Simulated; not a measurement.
**Single-point calculation, with input and output: LaN**

System: LaN (F-43m, 2 atoms in the cell).
Method: DFT, PBEsol, plane waves, PAW, no spin polarisation.

The structure was built on a prototype by a generator. The geometry comes from this level: r2SCAN.

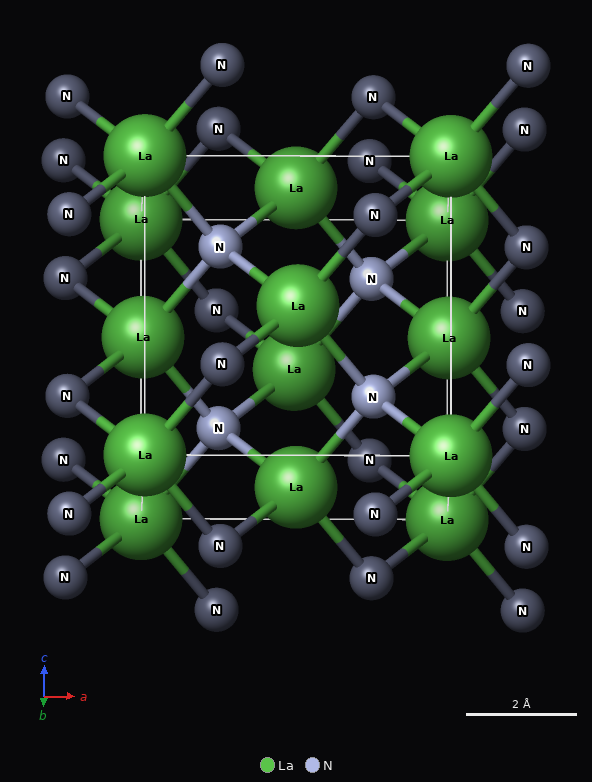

The structure as given in the input (ball-and-stick view of the cell 4 times as large as that of the calculation, set on its symmetry axes, seen at an oblique angle; neighbours outside the cell are drawn fainter). Near neighbours in the crystal (not all of them lie inside the picture): La has 4 N at 2.43 Å; N has 4 La at 2.43 Å.

Key numbers:

```csv
quantity,value
outcome,converged
space group (tolerance 0.01 Å),F-43m (216)
electrons treated,16
free energy,−6542.3064 eV
Fermi energy,9.079 eV
gap on the k-point mesh,1.06 eV
pressure,−2.72 GPa
largest force (length of the vector),under 0.001 eV/Å
hardware,"4 threads of an Arm (aarch64) CPU, shared host"
peak memory,0.3 GiB
```

The input:
```yaml
crystal:
  lattice:
    - [0.0, 2.8023844612, 2.8023844612]
    - [2.8023844612, 0.0, 2.8023844612]
    - [2.8023844612, 2.8023844612, 0.0]
  atoms:
    - { symbol: La, position: [0.0, 0.0, 0.0] }
    - { symbol: "N", position: [0.25, 0.25, 0.25] }
kpoints:
  mp_grid: { grid: [6, 6, 6] }
hamiltonian:
  xc: pbesol
scf:
  occupations: { method: fixed }
  n_extra_bands: 4
output:
  forces: true
  stress: true
  eigenvalues: true
```

Run as:
```bash
dft run input.yaml --threads 4 --pin off --max-ram 3686MiB --backend cpu --events-out ev --progress --plain --runs-dir out
```

The program's output:
```
scf.n_extra_bands = 4 over 8 filled bands (N_el = 16.0): the run solves 12 bands
Engine: dft, aarch64-unknown-linux-gnu
Pseudopotentials: kind: paw
Pseudopotential: La, paw, valence charge 11, recommended cutoff 420 eV (normal), La.paw
Pseudopotential: N, paw, valence charge 5, recommended cutoff 420 eV (normal), N.paw
Functional definition: PBEsol
  exchange = pbesol_x
  correlation = pbesol_c
Crystal: 2 atoms, lattice volume = 44.016 Å³
Basis set: ecut = 420 eV, 869 PW (Γ), exchange–correlation on 54×54×54 points (8 copies of the dense FFT grid, shifted against one another)
Bands: 12, of which v1, the nominal top of the filled ones, is band 8 counted from 1 (7 counted from 0)
Symmetry: 24 space group operations
Space group: F-43m (ITA 216), of the structure as read, at distance tolerance 3.5e-5 Å
k-points: 16 of 216 (time reversal used)
Non-local potential: La, projectors of the file, l = 0: 3, l = 1: 2, l = 2: 2, l = 3: 3
Non-local potential: N, projectors of the file, l = 0: 2, l = 1: 2, l = 2: 1
PAW form: soft (Blöchl's): semilocal exchange-correlation on the pseudo side does not see the compensation charge
PAW frozen core: La, regenerated for the run's functional, and the local potential with it (the file was generated under x = pbe(κ = 0.804, μ = 0.2195149727645171), c = pbe(β = 0.06672455060314922))
PAW frozen core: N, regenerated for the run's functional, and the local potential with it (the file was generated under x = pbe(κ = 0.804, μ = 0.2195149727645171), c = pbe(β = 0.06672455060314922))
PAW one-centre angular grid: La, 590 points (default); XC on 64 Gauss nodes
PAW one-centre angular grid: N, 110 points (default); XC on 64 Gauss nodes
Initial density: superposition of atomic densities (neutral atoms: chi_scale 0, normalization atom), corrected by the library's trained network
Initial wavefunctions: pseudopotential atomic-orbital guess
Functional: x = pbesol(κ = 0.804, μ = 0.12345679012345678), c = pbesol(β = 0.046)
SCF iter   1: F=—  HF=-6542.313622 eV  |F-HF|=—  |Δ(HF+E_count)|=         —  Δρ=8.96e-3  dr2=3.82e-2  ethr=1.77e-3  ⟨swp⟩=3.0  Hψ=868  notcnv=0  defer=21
preconditioner: auto → none  [insulator: Δε(μ)=0.939 eV  Ē_g=11.674 eV  n_scr=14 (ndim 8)  ℏωp=20.9 eV  f_vac=0.000  ε∞_Penn≈4.2]
SCF iter   2: F=—  HF=-6542.317044 eV  |F-HF|=—  |Δ(HF+E_count)|=   3.42e-3  Δρ=9.69e-3  dr2=5.57e-2  ethr=2.39e-4  ⟨swp⟩=2.1  Hψ=416  notcnv=0  defer=29
SCF iter   3: F=—  HF=-6542.306299 eV  |F-HF|=—  |Δ(HF+E_count)|=   1.07e-2  Δρ=1.37e-3  dr2=9.35e-4  ethr=2.39e-4  ⟨swp⟩=2.0  Hψ=289  notcnv=0  defer=25
SCF iter   4: F=—  HF=-6542.306348 eV  |F-HF|=—  |Δ(HF+E_count)|=   4.90e-5  Δρ=3.44e-4  dr2=2.22e-5  ethr=5.84e-6  ⟨swp⟩=2.0  Hψ=356  notcnv=0  defer=29
SCF iter   5: F=—  HF=-6542.306385 eV  |F-HF|=—  |Δ(HF+E_count)|=   3.66e-5  Δρ=3.21e-5  dr2=2.76e-7  ethr=1.39e-7  ⟨swp⟩=2.6  Hψ=286  notcnv=0  defer=19
SCF iter   6: F=-6542.306385 eV  HF=-6542.306385 eV  |F-HF|=1.55e-8  |Δ(HF+E_count)|=   3.29e-7  Δρ=6.90e-6  dr2=1.10e-8  ethr=6.25e-10  ⟨swp⟩=7.4  Hψ=1034  notcnv=0
SCF 1 converged in 6 iterations: F = -6542.306385 eV  dr2 = 1.10e-8
  greatest PAW one-centre occupation: 0.973 electrons in one spin orbital (limit 2), on the La atom at site 0 (counted from 0), in its partial waves of l = 0
SCF converged after 6 iterations
Free energy (F): -6542.306385 eV
Harris-Foulkes:  -6542.306385 eV  (|F-HF|=1.55e-8)
Internal energy: -6542.306385 eV  (E = F + TS)
E sigma→0 (E₀):  -6542.306385 eV
Fermi energy:    9.079131 eV
--- Per-component energies (eV) ---
  E_band       = -33.319091
  E_kinetic    = 321.530069
  E_local      = -579.261797  (includes V_loc(G=0)·N_el)
  E_nonlocal   = 143.357329
  E_hartree    = 194.266346
  E_xc         = -198.193351
  E_vxc        = -223.623211  (∫ρ·V_xc dr)
  E_paw        = -5450.994668  (= ΣΔE_a)
  E_vpaw       = -83.853617  (= ΣTr[D̂ρ^β])
  E_aug_tail   = 0.000087  (compensation charges beyond the density's cutoff)
  E_ewald      = -973.208010
  E_core_change = 0.197608  (= ΣΔE_core)
  E_smearing   = -0.000000  (= −TS)
  E_closure    = 0.000000  (closes the sum)
  Σ components = -6542.306385   (vs F -6542.306385, Δ=0.00e0)
--- Forces (eV/Å), atoms counted from 1 ---
  atom   1  La    -0.00000000     0.00000000    -0.00000000
  atom   2  N     -0.00000000     0.00000000    -0.00000000
  max |Σ_I F_I| component: 4.88e-16 eV/Å
--- Stress (GPa, compression-positive) ---
       -2.724437      -0.000000      -0.000000
       -0.000000      -2.724437       0.000000
       -0.000000       0.000000      -2.724437
  P = ⅓ Tr σ = -2.7244 GPa (-27.244 kbar)
--- Band table (eV; the first three rows and the last of 16) ---
  k-point 0: bands = ["-21.7589", "-5.0978", "-5.0978", "-5.0978", "-2.4544", "7.1158", "7.1158", "7.1158", "10.1344", "12.8523", "12.8523", "12.8523"]
  k-point 1: bands = ["-21.7240", "-5.6905", "-5.1425", "-5.1425", "-1.9800", "7.1042", "7.2890", "7.2890", "10.9173", "12.7614", "12.7614", "12.7897"]
  k-point 2: bands = ["-21.6527", "-6.5276", "-5.2295", "-5.2295", "-1.4538", "7.5847", "7.5847", "7.7412", "11.5968", "12.7092", "12.7092", "12.8060"]
  k-point 15: bands = ["-21.5690", "-6.8588", "-5.7397", "-5.5643", "-0.7616", "7.1473", "8.4587", "8.8974", "11.3368", "12.3585", "12.9247", "13.0504"]
```

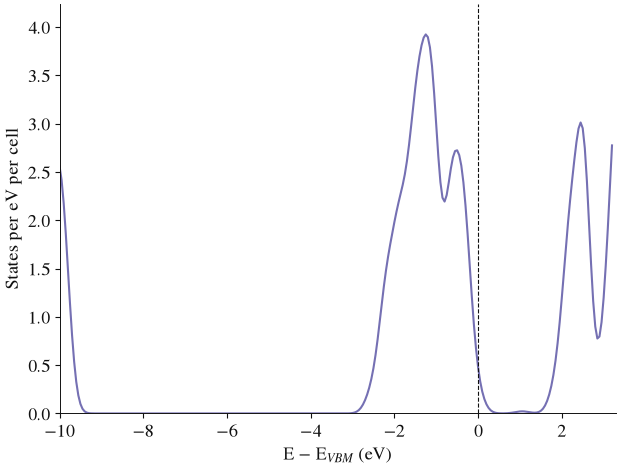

Density of states (the curve is built from the levels of the k mesh with Gaussians 0.4 eV wide, which also blur the band edges), with energies from the valence-band top. There is a gap of 1.06 eV on the k-point mesh. Small ripples come from the finite k-point mesh.

Cost: the PBEsol single point behind this (2 atoms in its input) took 0.45 s of wall time on 4 threads (processor not recorded). The program was a development build.
